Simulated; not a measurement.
System: Lu (space group P6/mmm).

Calculation: plane-wave DFT, scalar-relativistic PAW made under PBE with cores redone for the functional, no dispersion; the given relaxed cell is scaled uniformly, energy at zero smearing counts from the unscaled cell, pressure at the given Fermi-Dirac smearing is positive in compression. All runs: no spin polarisation.

smearing width 0.1 eV.

Settings that differ: r2SCAN: wave cutoff 500 eV, k mesh 8×8×11; PBE: wave cutoff 420 eV, k mesh 8×8×10; V(given) differs: r2SCAN 28.90 Å³/atom, PBE 29.08 Å³/atom.

Predict the energy change per atom against V/V(given), with one curve for each functional. The cases: r2SCAN; PBE.

The fitted equilibrium volumes, smallest first, are r2SCAN 28.84, PBE 29.00 Å³/atom. The fitted bulk moduli, smallest first, are PBE 44.2, r2SCAN 45.8 GPa.

r2SCAN:
```csv
V/V(given),energy change per atom (meV)
0.88,68.14
0.92,28.03
0.96,6.27
1.00,0.00
1.04,6.89
1.08,24.98
1.12,52.56
```

PBE:
```csv
V/V(given),energy change per atom (meV)
0.88,65.93
0.92,26.91
0.96,5.89
1.00,0.00
1.04,6.87
1.08,24.52
1.12,51.29
```

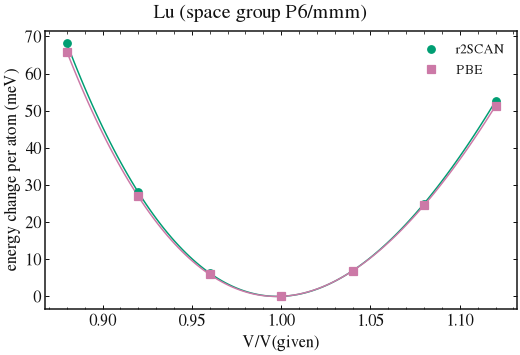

Wall time of the runs with 3 atoms in the input: PBE equation of state (7 runs), 20 to 33 s each; r2SCAN equation of state (7 runs), 47 to 70 s each. They ran on one thread of Intel Xeon Platinum 8259CL (Skylake/Cascade Lake). This isn't a like-for-like benchmark. The hosts were shared, and the program was a development build.
